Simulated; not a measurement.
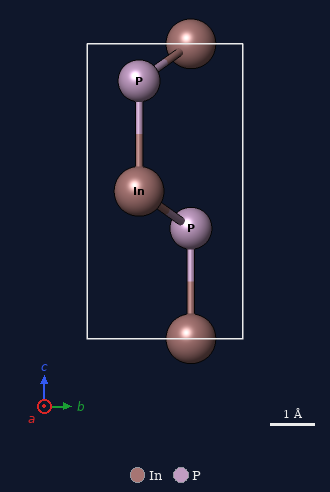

Figure 1. The structure as given in the input (ball-and-stick view of the cell of the calculation, along the a axis).

## Band-structure calculation of InP

System: InP (P6₃mc, 4 atoms in the cell).
Method: DFT, PBE, plane waves, PAW, no spin polarisation.

The structure was built on a prototype by a generator. The geometry comes from this level: r2SCAN (a point of a series of strains).

Input
```yaml
crystal:
  lattice:
    - [4.1702585903, 0.0, 0.0]
    - [-2.0851292951, 3.6115498795, 0.0]
    - [0.0, 0.0, 6.8448796769]
  atoms:
    - { symbol: In, position: [0.3333333333, 0.6666666667, 0.0002475796] }
    - { symbol: In, position: [0.6666666667, 0.3333333333, 0.5002475796] }
    - { symbol: P, position: [0.3333333333, 0.6666666667, 0.3747524204] }
    - { symbol: P, position: [0.6666666667, 0.3333333333, 0.8747524204] }
kpoints:
  mp_grid: { grid: [12, 12, 4] }
  band_path:
    path:
      - [0.0, 0.0, 0.0]
      - [0.5, 0.0, 0.0]
      - [0.3333333333, 0.3333333333, 0.0]
      - [0.0, 0.0, 0.5]
      - [0.5, 0.0, 0.5]
      - [0.3333333333, 0.3333333333, 0.5]
    npoints: 1
hamiltonian:
  xc: pbe
scf:
  occupations: { method: fermi_dirac, width: 0.02 }
  n_extra_bands: 5
output:
  forces: true
  stress: true
  eigenvalues: true
  write_density: true
  write_potential: true
  elf: true
  volumetric_format: npy
```

Machine: 4 threads of Arm Neoverse V2, 24 GiB of memory available, shared host.

Run as:
```bash
dft run input.yaml --threads 4 --pin off --max-ram 4608MiB --backend cpu --events-out ev --progress --plain --runs-dir out
```

Log
```
scf.n_extra_bands = 5 over 18 filled bands (N_el = 36.0): the run solves 23 bands
Engine: dft, aarch64-unknown-linux-gnu
Pseudopotentials: kind: paw
Pseudopotential: In, paw, valence charge 13, recommended cutoff 420 eV (normal), In.paw
Pseudopotential: P, paw, valence charge 5, recommended cutoff 420 eV (normal), P.paw
Functional definition: PBE
  parameter kappa = 0.804
  parameter beta = 0.06672455060314922
  exchange = pbe_x(kappa = kappa, mu = beta*pi^2/3)
  correlation = pbe_c(beta = beta)
Crystal: 4 atoms, lattice volume = 103.091 Å³
Basis set: ecut = 420 eV, 1985 PW (Γ), exchange–correlation on 60×60×96 points (8 copies of the dense FFT grid, shifted against one another)
Bands: 23, of which v1, the nominal top of the filled ones, is band 18 counted from 1 (17 counted from 0)
Symmetry: 12 space group operations
Space group: P63mc (ITA 186), of the structure as read, at distance tolerance 4.7e-5 Å
k-points: 57 of 576 (time reversal used)
Non-local potential: In, projectors of the file, l = 0: 2, l = 1: 2, l = 2: 2, l = 3: 2
Non-local potential: P, projectors of the file, l = 0: 2, l = 1: 2, l = 2: 2
PAW form: soft (Blöchl's): semilocal exchange-correlation on the pseudo side does not see the compensation charge
PAW one-centre angular grid: In, 590 points (default); XC on 64 Gauss nodes
PAW one-centre angular grid: P, 110 points (default); XC on 64 Gauss nodes
Initial density: superposition of atomic densities (neutral atoms: chi_scale 0, normalization atom), corrected by the library's trained network
Initial wavefunctions: pseudopotential atomic-orbital guess
Functional: x = pbe(κ = 0.804, μ = 0.2195149727645171), c = pbe(β = 0.06672455060314922)
SCF iter   1: F=—  HF=-12707.988136 eV  |F-HF|=—  |Δ(HF+E_count)|=         —  Δρ=1.91e-3  dr2=7.92e-3  ethr=1.77e-3  ⟨swp⟩=7.7  Hψ=7341  notcnv=0
preconditioner: auto → Resta (q_TF=auto, 2.289 Å⁻¹)  ε∞=3.6  [insulator: Δε(μ)=0.631 eV  Ē_g=13.590 eV  σ=0.020 eV  W_gap=1.00  n_scr=22 (ndim 8)  ℏωp=21.9 eV  f_vac=0.034  D(μ)=0.00/eV (n_scr^D=0)  ε∞_Penn≈3.6]
SCF iter   2: F=—  HF=-12707.981743 eV  |F-HF|=—  |Δ(HF+E_count)|=   6.39e-3  Δρ=9.57e-4  dr2=1.14e-3  ethr=2.20e-5  ⟨swp⟩=2.7  Hψ=3114  notcnv=0  defer=56
SCF iter   3: F=—  HF=-12707.981574 eV  |F-HF|=—  |Δ(HF+E_count)|=   1.68e-4  Δρ=3.09e-4  dr2=1.85e-4  ethr=3.16e-6  ⟨swp⟩=2.8  Hψ=2349  notcnv=0  defer=56
SCF iter   4: F=—  HF=-12707.981633 eV  |F-HF|=—  |Δ(HF+E_count)|=   5.85e-5  Δρ=1.37e-4  dr2=2.55e-5  ethr=5.13e-7  ⟨swp⟩=2.0  Hψ=1615  notcnv=0  defer=56
SCF iter   5: F=—  HF=-12707.981655 eV  |F-HF|=—  |Δ(HF+E_count)|=   2.15e-5  Δρ=2.52e-5  dr2=7.66e-7  ethr=7.10e-8  ⟨swp⟩=3.0  Hψ=2603  notcnv=0  defer=56
SCF iter   6: F=-12707.981656 eV  HF=-12707.981656 eV  |F-HF|=7.95e-8  |Δ(HF+E_count)|=   1.11e-6  Δρ=4.07e-6  dr2=2.39e-8  ethr=2.78e-10  ⟨swp⟩=14.9  Hψ=10730  notcnv=0
SCF 1 converged in 6 iterations: F = -12707.981656 eV  dr2 = 2.39e-8
  greatest PAW one-centre occupation: 0.981 electrons in one spin orbital (limit 2), on the In atom at site 1 (counted from 0), in its partial waves of l = 2
NSCF: frozen V_eff on 6 k-points
SCF converged after 6 iterations
Free energy (F): -12707.981656 eV
Harris-Foulkes:  -12707.981656 eV  (|F-HF|=7.95e-8)
Internal energy: -12707.981656 eV  (E = F + TS)
E sigma→0 (E₀):  -12707.981656 eV
Fermi energy:    7.072049 eV
--- Per-component energies (eV) ---
  E_band       = -112.955762
  E_kinetic    = 626.088841
  E_local      = -2830.065789  (includes V_loc(G=0)·N_el)
  E_nonlocal   = 802.834836
  E_hartree    = 1116.011192
  E_xc         = -552.709253
  E_vxc        = -319.088799  (∫ρ·V_xc dr)
  E_paw        = -9450.450802  (= ΣΔE_a)
  E_vpaw       = -624.751115  (= ΣTr[D̂ρ^β])
  E_aug_tail   = 0.000058  (compensation charges beyond the density's cutoff)
  E_ewald      = -2419.690739
  E_smearing   = -0.000000  (= −TS)
  E_closure    = 0.000000  (closes the sum)
  Σ components = -12707.981656   (vs F -12707.981656, Δ=0.00e0)
--- Forces (eV/Å), atoms counted from 1 ---
  atom   1  In    -0.00000000    -0.00000000    -0.00377721
  atom   2  In     0.00000000     0.00000000    -0.00377721
  atom   3  P      0.00000000    -0.00000000     0.00377975
  atom   4  P     -0.00000000     0.00000000     0.00377975
  max |Σ_I F_I| component: 5.08e-6 eV/Å
--- Stress (GPa, compression-positive) ---
        1.621384      -0.000000      -0.000000
       -0.000000       1.621384      -0.000000
        0.000000      -0.000000       1.650529
  P = ⅓ Tr σ = 1.6311 GPa (16.311 kbar)
--- Band table (eV; the first three rows and the last of 57) ---
  k-point 0: bands = ["-7.5534", "-7.4430", "-7.4370", "-7.4370", "-7.4161", "-7.4161", "-7.3180", "-7.3180", "-7.2864", "-7.2864", "-4.6674", "-3.0131", "1.0857", "5.7416", "5.7416", "6.6360", "6.7411", "6.7411", "7.3876", "7.9395", "10.6976", "10.6976", "10.9867"]
  k-point 1: bands = ["-7.5376", "-7.4596", "-7.4346", "-7.4346", "-7.4198", "-7.4198", "-7.3127", "-7.3127", "-7.2904", "-7.2904", "-4.4966", "-3.3762", "1.7562", "5.1134", "5.8657", "5.8657", "6.5662", "6.5662", "8.0987", "8.4798", "10.8532", "10.8532", "10.8600"]
  k-point 2: bands = ["-7.4989", "-7.4989", "-7.4279", "-7.4279", "-7.4279", "-7.4279", "-7.3009", "-7.3009", "-7.3009", "-7.3009", "-4.0176", "-4.0176", "3.2834", "3.2834", "6.1915", "6.1915", "6.1915", "6.1915", "8.5044", "8.5044", "11.2862", "11.2862", "11.2862"]
  k-point 56: bands = ["-7.5750", "-7.5750", "-7.3860", "-7.3860", "-7.3803", "-7.3803", "-7.3071", "-7.3071", "-7.3035", "-7.3035", "-2.5077", "-2.5077", "1.1446", "1.1446", "3.5837", "3.5837", "5.3214", "5.3214", "9.2585", "9.2585", "11.4100", "11.4100", "12.2830"]
```

File bands.tsv
```
# k_distance	band_0	band_1	band_2	band_3	band_4	band_5	band_6	band_7	band_8	band_9	band_10	band_11	band_12	band_13	band_14	band_15	band_16	band_17	band_18	band_19	band_20	band_21	band_22
# fermi_ev = 7.072049
# lock_threshold_ev = 1e-6
# [0, 0, 0] at k_distance = 0.000000
# [0.5, 0, 0] at k_distance = 0.869874
# [0.3333333333, 0.3333333333, 0] at k_distance = 1.372096
# [0, 0, 0.5] at k_distance = 2.476433
# [0.5, 0, 0.5] at k_distance = 3.346307
# [0.3333333333, 0.3333333333, 0.5] at k_distance = 3.848529
# levels_relative_to = fermi_ev
# free_energy_ev = -12707.981656
# largest_residual_norms_ev = 4.396e-4 4.491e-4 4.414e-4 4.806e-4 4.514e-4 4.730e-4 3.679e-4 4.019e-4 3.709e-4 3.736e-4 1.493e-3 1.142e-3 2.347e-3 2.130e-3 2.185e-3 2.100e-3 2.235e-3 3.279e-3 1.207e-3 1.671e-3 1.296e-3 1.524e-3 2.641e-3
0.000000	-14.625416	-14.515087	-14.509028	-14.509028	-14.488140	-14.488140	-14.390005	-14.390005	-14.358496	-14.358496	-11.739399	-10.085168	-5.986323	-1.330466	-1.330466	-0.436062	-0.330988	-0.330988	0.315560	0.867477	3.625510	3.625510	3.914671
0.869874	-14.680123	-14.628849	-14.477387	-14.475721	-14.431453	-14.426333	-14.410464	-14.387315	-14.365677	-14.342745	-10.136426	-9.444316	-6.032746	-5.162884	-3.738478	-2.600197	-2.233010	-1.307059	1.533405	2.174338	3.340892	4.437559	5.213583
1.372096	-14.649676	-14.649676	-14.488301	-14.443794	-14.443794	-14.440927	-14.387150	-14.383481	-14.383481	-14.356892	-9.613234	-9.613234	-5.525240	-5.525240	-4.123197	-2.818972	-2.818972	-2.586362	2.304075	3.885997	3.885997	5.904150	5.904150
2.476433	-14.570995	-14.570995	-14.499975	-14.499975	-14.499975	-14.499975	-14.372910	-14.372910	-14.372910	-14.372910	-11.089676	-11.089676	-3.788609	-3.788609	-0.880537	-0.880537	-0.880537	-0.880537	1.432313	1.432313	4.214195	4.214195	4.214195
3.346307	-14.653662	-14.653662	-14.463105	-14.463105	-14.450872	-14.450872	-14.386513	-14.386513	-14.357296	-14.357296	-9.802811	-9.802811	-5.950606	-5.950606	-2.101062	-2.101062	-2.041529	-2.041529	1.432698	1.432698	2.982051	2.982051	6.228873
3.848529	-14.647087	-14.647087	-14.458090	-14.458090	-14.452317	-14.452317	-14.379179	-14.379179	-14.375531	-14.375531	-9.579734	-9.579734	-5.927409	-5.927409	-3.488332	-3.488332	-1.750633	-1.750633	2.186419	2.186419	4.337913	4.337913	5.210989
```

File rho_z.tsv
```
# z_ang	rho[e/angstrom^3]
# format = dft-planar-average/11
# lattice	4.170258590	-0.000000000	0.000000000
# lattice	-2.085129295	3.611549880	0.000000000
# lattice	0.000000000	0.000000000	6.844879677
# sites	4
# site	49	0.000000000	2.407699920	0.001694653
# site	49	2.085129295	1.203849960	3.424134491
# site	15	0.000000000	2.407699920	2.565135226
# site	15	2.085129295	1.203849960	5.987575065
0.000000	8.814395e-1
0.142602	7.993422e-1
0.285203	6.406457e-1
0.427805	4.586199e-1
0.570407	3.004455e-1
0.713008	1.901190e-1
0.855610	1.272627e-1
0.998212	9.715425e-2
1.140813	8.549550e-2
1.283415	8.506525e-2
1.426017	9.300478e-2
1.568618	1.083068e-1
1.711220	1.303774e-1
1.853822	1.568806e-1
1.996423	1.832609e-1
2.139025	2.060244e-1
2.281627	2.275445e-1
2.424228	2.552758e-1
2.566830	2.979025e-1
2.709432	3.662853e-1
2.852033	4.705183e-1
2.994635	6.076925e-1
3.137237	7.525590e-1
3.279838	8.596902e-1
3.422440	8.814395e-1
3.565041	7.993422e-1
3.707643	6.406457e-1
3.850245	4.586199e-1
3.992846	3.004455e-1
4.135448	1.901190e-1
4.278050	1.272627e-1
4.420651	9.715425e-2
4.563253	8.549550e-2
4.705855	8.506525e-2
4.848456	9.300478e-2
4.991058	1.083068e-1
5.133660	1.303774e-1
5.276261	1.568806e-1
5.418863	1.832609e-1
5.561465	2.060244e-1
5.704066	2.275445e-1
5.846668	2.552758e-1
5.989270	2.979025e-1
6.131871	3.662853e-1
6.274473	4.705183e-1
6.417075	6.076925e-1
6.559676	7.525590e-1
6.702278	8.596902e-1
```

File v_z.tsv
```
# z_ang	v_es[eV]	v_tot[eV]
# format = dft-planar-average/11
# xc	pbe
# density_cutoff_ev	1680
# datasets	In=:simpson_from_first_knot:soft	P=:simpson_from_first_knot:soft
# lattice	4.170258590	-0.000000000	0.000000000
# lattice	-2.085129295	3.611549880	0.000000000
# lattice	0.000000000	0.000000000	6.844879677
# sites	4
# site	49	0.000000000	2.407699920	0.001694653
# site	49	2.085129295	1.203849960	3.424134491
# site	15	0.000000000	2.407699920	2.565135226
# site	15	2.085129295	1.203849960	5.987575065
0.000000	-5.928159e-1	-1.242689e1
0.142602	2.134428e-1	-1.111352e1
0.285203	1.175017e0	-9.437711e0
0.427805	2.401600e0	-7.324503e0
0.570407	3.893366e0	-4.829710e0
0.713008	5.541126e0	-2.179777e0
0.855610	7.125803e0	2.315758e-1
0.998212	8.356210e0	1.952705e0
1.140813	9.110887e0	2.785864e0
1.283415	9.509481e0	3.105140e0
1.426017	9.592679e0	3.104569e0
1.568618	9.336724e0	2.582892e0
1.711220	8.671858e0	1.457852e0
1.853822	7.429677e0	-3.250384e-1
1.996423	5.616482e0	-2.689801e0
2.139025	3.537923e0	-5.325614e0
2.281627	1.572266e0	-7.886180e0
2.424228	-9.589941e-2	-1.015584e1
2.566830	-1.534202e0	-1.214681e1
2.709432	-2.655774e0	-1.378794e1
2.852033	-3.213205e0	-1.480376e1
2.994635	-3.083778e0	-1.501679e1
3.137237	-2.388329e0	-1.451138e1
3.279838	-1.457837e0	-1.356100e1
3.422440	-5.928159e-1	-1.242689e1
3.565041	2.134428e-1	-1.111352e1
3.707643	1.175017e0	-9.437711e0
3.850245	2.401600e0	-7.324503e0
3.992846	3.893366e0	-4.829710e0
4.135448	5.541126e0	-2.179777e0
4.278050	7.125803e0	2.315758e-1
4.420651	8.356210e0	1.952705e0
4.563253	9.110887e0	2.785864e0
4.705855	9.509481e0	3.105140e0
4.848456	9.592679e0	3.104569e0
4.991058	9.336724e0	2.582892e0
5.133660	8.671858e0	1.457852e0
5.276261	7.429677e0	-3.250384e-1
5.418863	5.616482e0	-2.689801e0
5.561465	3.537923e0	-5.325614e0
5.704066	1.572266e0	-7.886180e0
5.846668	-9.589941e-2	-1.015584e1
5.989270	-1.534202e0	-1.214681e1
6.131871	-2.655774e0	-1.378794e1
6.274473	-3.213205e0	-1.480376e1
6.417075	-3.083778e0	-1.501679e1
6.559676	-2.388329e0	-1.451138e1
6.702278	-1.457837e0	-1.356100e1
```

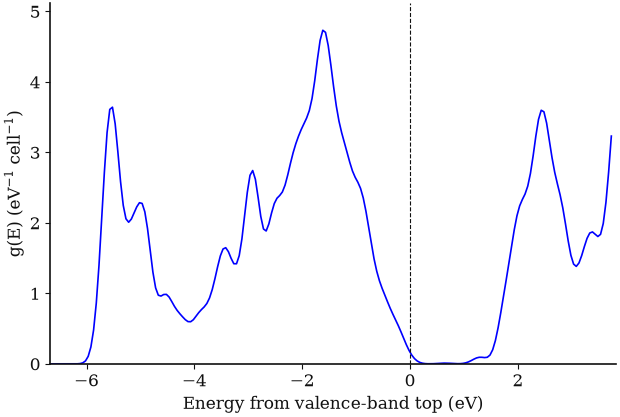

Figure 2. Density of states (the curve is built from the levels of the k mesh with Gaussians 0.3 eV wide, which also blur the band edges), with energies from the valence-band top. There is a gap of 0.65 eV on the k-point mesh. Small ripples come from the finite k-point mesh.

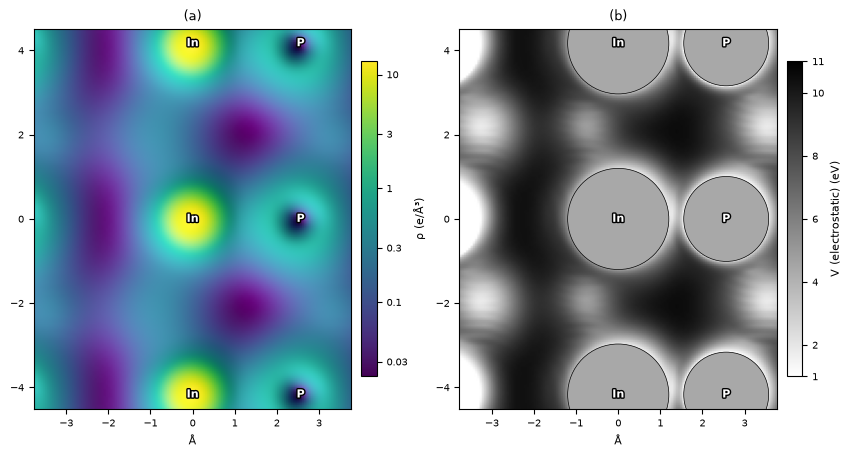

Figure 3. (a) valence pseudo-density; (b) electrostatic potential (local pseudopotential plus Hartree) felt by an electron on the (11̄0) plane of the conventional cell. Grey discs, where drawn, cover atomic cores. The section cuts through In and P sites. In–P (2.56 Å): ρ at the midpoint is about 0.44 e/Å³. Away from the nuclei the density in this plane falls to 0.02 e/Å³ at its lowest. Outside the cores the potential energy rises away from the atoms and is highest about 2.4 Å from the nearest atoms; outside the discs it spans about 10 eV, and its zero is arbitrary. The plotted fields are those of the smooth pseudo-waves, so they aren't physical inside the PAW spheres.

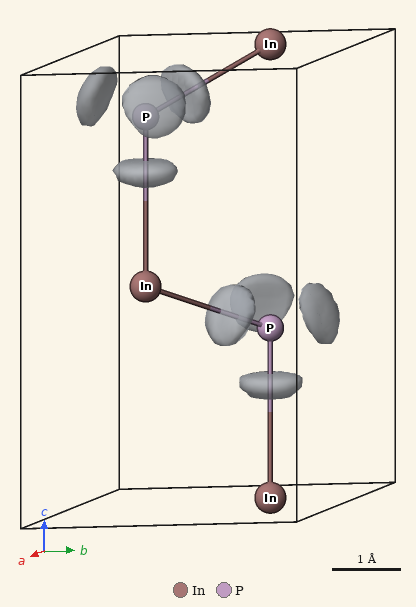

Figure 4. Isosurface of the ELF at 0.85 (grey), seen slightly off an axis. Core shells and regions of very low density are left out. Sticks mark near contacts. The outline is the cell set on symmetry axes. The ELF exceeds this value in eight lobes of the valence shell of P pointing towards In, counted in one cell of 4 atoms. Along the contacts the grid gives the following. In–P (2.56 Å): the ELF is about 0.55 at the midpoint.

Summary

```tsv
quantity	value
outcome	converged
space group (tolerance 0.01 Å)	P6₃mc (186)
electrons treated	36
free energy	−12707.9817 eV
Fermi energy	7.072 eV
band gap	0.65 eV
pressure	1.63 GPa
largest force (length of the vector)	0.004 eV/Å
wall time	3.6 s (CPU time 14 s)
peak memory	0.43 GiB
```
